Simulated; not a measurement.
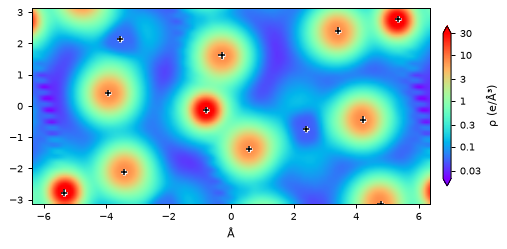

The valence pseudo-density on a plane through atoms (crosses mark nuclei in the plane).

Theory: DFT, PBE0, plane waves, PAW.

Candidates:
A. AlGaO$_{3}$, a = 12.06 Å, b = 2.97 Å, c = 5.71 Å, α = 90.00°, β = 103.83°, γ = 90.00°. Space group Cm; a cell that goes back to a database of computed crystals (as listed there, or changed since), not necessarily the ambient phase; started from the beta-gallia host prototype, which need not be the ambient phase.
B. InGa$_{3}$P$_{4}$, a = 5.57 Å, b = 5.57 Å, c = 11.11 Å, α = 90.00°, β = 90.00°, γ = 90.00°. Space group I-42m; started from the ordered alloy on zincblende lattice prototype, which need not be the ambient phase.

> Which system is this?

Candidate A: AlGaO$_{3}$ on the (010) plane of the conventional cell, which holds Ga, Al and O. Al–O (1.77 Å): the density is about 0.79 e/Å³ at the midpoint. Ga–O (1.82 Å): the density is about 0.89 e/Å³ at the midpoint.

Run times: of two timed runs behind this (PBE0 single point; inputs of 8 to 10 atoms), the shorter took 81 s of wall time and the longer 2.4 min, on 4 threads of AMD EPYC 9R45 (Zen 5). The machines were shared with other jobs. The program was a development build.
